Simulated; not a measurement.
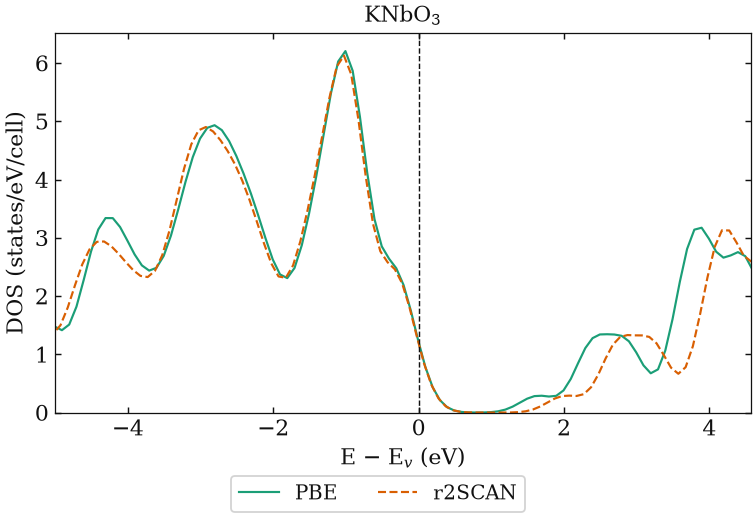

Total densities of states of cubic perovskite-type KNbO₃, space group Pm-3m, 5 atoms in the cell, relaxed with r2SCAN (cubic a = 3.996 Å), by two methods on the same cell. The DOS curves are built from the levels of the k mesh with Gaussians 0.55 eV wide, which also blur the band edges; ripples of that width can come from the mesh. Each is counted from its own valence-band top.

Q: How do the methods compare?

A: PBE gives a gap of 1.57 eV and r2SCAN gives a gap of 1.95 eV.

Settings. PBE: built-in PAW set, no spin polarisation, no spin-orbit coupling, 6×6×6 k mesh, 420 eV cutoff, Fermi-Dirac smearing of 0.02 eV. r2SCAN: built-in PAW set, no spin polarisation, no spin-orbit coupling, 6×6×6 k mesh, 500 eV cutoff, fixed occupations.

Gaps are the smallest over all k points computed. The cell is at 4 GPa in PBE and −0 GPa in r2SCAN. LDA, GGA and most meta-GGA functionals understate gaps. KNbO3 is cubic only at high temperature; at room temperature it is distorted. r2SCAN: the PAW data sets were made with another functional.

Wall times with 5 atoms in the input: PBE band structure, 0.78 s; r2SCAN single point, 1.1 s. They ran on 4 threads of Intel Xeon 6975P-C (Granite Rapids). Each time covers all that its run computed. The hosts were shared, and the program was a development build.
